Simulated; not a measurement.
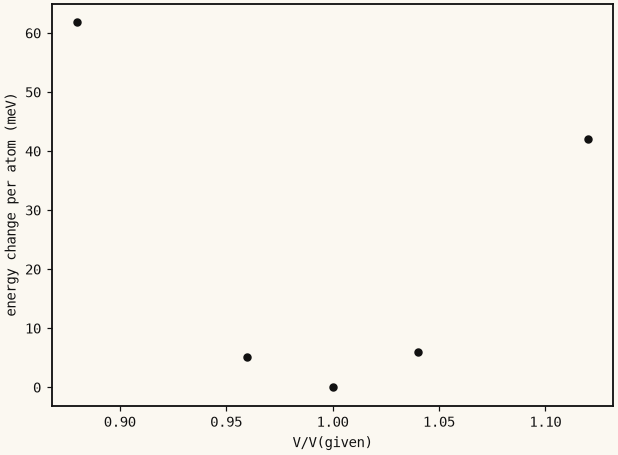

Plotted: energy change per atom against V/V(given) for Ga, space group Im-3m (No. 229).

Cell as given: a = 2.826 Å, b = 2.826 Å, c = 2.826 Å, α = 109.47°, β = 109.47°, γ = 109.47°; 1 atom.

Method: plane-wave DFT, scalar-relativistic PAW made under PBE with cores redone for the functional, no dispersion; the given relaxed cell is scaled uniformly, energy at zero smearing counts from the unscaled cell, pressure at the given Fermi-Dirac smearing is positive in compression. Level: LDA, no spin polarisation.

- wave cutoff: 420 eV
- smearing width: 0.1 eV
- k mesh: 15×15×15

V(given) is 17.38 Å³/atom.

The points at V/V(given) 0.92 and 1.08 are left out of the plot. What values does the calculation give there?

```tsv
V/V(given)	energy change per atom (meV)
0.92	24.50
1.08	20.66
```

Cost: 7 timed runs behind this took 0.77 to 1 s of wall time each (median 0.8 s), on 2 threads of Arm Neoverse V1. The hosts were shared with other jobs. The program was a development build.
